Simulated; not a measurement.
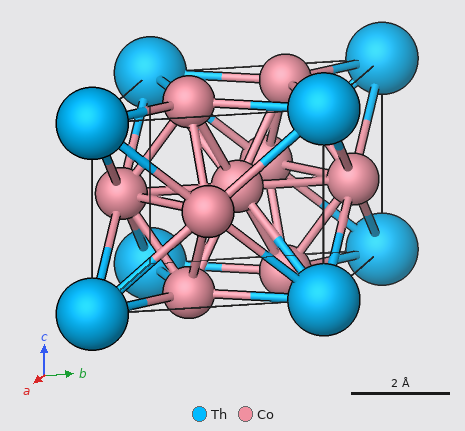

This ball-and-stick model is shown slightly off an axis. One conventional unit cell is outlined, and atoms on its boundary appear in each equivalent place.

ThCo₅, CaCu₅ type, space group P6/mmm (No. 191), a = 4.946 Å, b = 4.946 Å, c = 4.012 Å, α = 90.00°, β = 90.00°, γ = 120.00°. Its origin is a structure type known for this compound. Earlier steps of the study, as a rule a relaxation of our own, may have changed the cell and positions, so they can lie some per cent off the listed ones. A calculation with the program used it as input.

This one geometry was computed with an electronic-structure code (DFT, plane waves, PAW) at four levels of theory: r2SCAN, PBE with spin-orbit coupling, LDA and PBEsol.

Question: Which level gives the highest pressure at this volume, and what does that say about its equilibrium volume?

Answer: Highest: r2SCAN (-0.5 GPa) and PBE with spin-orbit coupling (-0.3 GPa), which points to the largest equilibrium volume. Lowest, with the smallest volume: LDA (-13.3 GPa). Levels within 0.5 GPa of each other can't be told apart.

Question: How does the band gap change with the level of theory?

Answer: All levels give a metal.

Question: Collect the results in a table.

Answer:
| level | cutoff (eV) | k-mesh of the run's cell | gap (eV) | pressure (GPa) | absolute moment (μB/atom) |
| --- | --- | --- | --- | --- | --- |
| r2SCAN | 500 | 8×8×8 | metal | -0.5 | 1.65 |
| PBE with spin-orbit coupling | 420 | 8×8×8 | metal | -0.3 | 1.30 |
| LDA | 420 | 8×8×8 | metal | -13.3 | 1.20 |
| PBEsol | 420 | 8×8×8 | metal | -7.6 | 1.28 |

Gaps are taken on the k-mesh, the band path or extra points of each run.

Wall times with 6 atoms in the input, where recorded: LDA single point, 13 s; PBEsol single point, 13 s; r2SCAN single point, 49 s. They ran on 4 threads of Arm Neoverse V2. Launch command: `dft run input.yaml --threads 4 --pin off --max-ram 6144MiB --backend cpu --events-out ev --progress --plain --runs-dir out`. This isn't a like-for-like benchmark. The hosts were shared with other jobs. The program was a development build.
